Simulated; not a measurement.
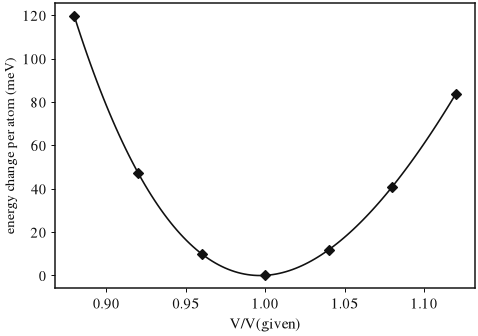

The figure shows the energy change per atom against V/V(given).

Method: plane-wave DFT, scalar-relativistic PAW made under PBE with cores redone for the functional, no dispersion; the given relaxed cell is scaled uniformly, energy at zero smearing counts from the unscaled cell, pressure at the given Fermi-Dirac smearing is positive in compression. Level: LDA, no spin polarisation.

Question: For which of these solids was it computed?
A. Ni, Pm-3m (No. 221), 11.5 Å³/atom
B. Y, Fm-3m (No. 225), 29.5 Å³/atom
C. Os, P6_3/mmc (No. 194), 13.8 Å³/atom

Answer: A, Ni: energy change per atom from 0 meV to 120 meV, V0 11.49 Å³/atom, B0 191 GPa. The others give: Y, energy change per atom from 0.00 meV to 68.36 meV, V0 29.43 Å³/atom, B0 45.8 GPa; Os, energy change per atom from 0 meV to 343 meV, V0 13.74 Å³/atom, B0 443 GPa.

For Ni, limits of the calculation: held non-magnetic: a magnetic state may lie lower.

Run times: 21 timed runs behind this took 0.59 to 1.9 s of wall time each (median 1.1 s), on 2 threads of Arm Neoverse V1 (where recorded). Some hosts were shared, so the times are rough. The program was a development build.
